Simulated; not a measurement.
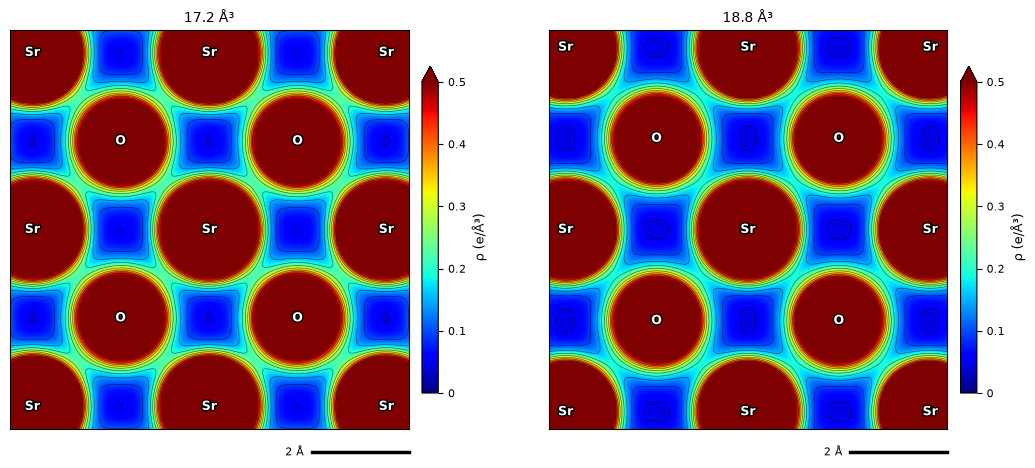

SrO. The valence electron density of cells scaled evenly to different volumes (given per atom above each panel), on the (110) plane of each (indices in the axes of the cell below), at one length scale and on one colour scale.

Started from the rocksalt prototype, which need not be the ambient phase.

Theory: DFT, r2SCAN, plane waves, PAW.

Core electrons are frozen (PAW), and the valence fields are smoothed inside the atomic spheres.

The largest cell:

```yaml
crystal:
  lattice:
    - [0.00000, 2.65729, 2.65729]
    - [2.65729, 0.00000, 2.65729]
    - [2.65729, 2.65729, 0.00000]
  atoms:
    - { symbol: Sr, position: [0.00000, 0.00000, 0.00000] }
    - { symbol: O, position: [0.50000, 0.50000, 0.50000] }
```

| volume (Å³/atom) | Sr–O contact in the plane (Å) | ρ at its midpoint (e/Å³) | pressure (GPa) | gap on the mesh (eV) | 
| --- | --- | --- | --- | --- |
| 17.17 | 2.580 | 0.225 | 0.0 | 3.80 | 
| 18.22 | 2.631 | ? | ? | ? | 
| 18.76 | 2.657 | 0.191 | −6.8 | 3.81 | 

**Estimate the missing row, and compare with the calculation.**

Over the known rows ln ρ falls by 2.13 per Å of Sr–O distance (the line through the two), which gives 0.202 e/Å³ at 2.631 Å; the calculation gives 0.202 e/Å³. For the pressure, a straight line in volume between the neighbouring rows gives −4.5 GPa; the calculation gives −4.9, lower because pressure rises ever faster on compression. For the gap on the mesh, a straight line in volume between the neighbouring rows gives 3.81 eV; the calculation gives 3.81.

Timing: 3 timed runs behind this (r2SCAN single point; inputs of 2 atoms) took 1.2 to 1.3 s of wall time each, on 2 threads of AMD EPYC 7R13 (Zen 3). Launch command: `dft run input.yaml --threads 2 --pin off --max-ram 20275MiB --backend cpu --events-out ev --progress --plain --runs-dir out`. The hosts were shared, so the times are rough. The program was a development build.
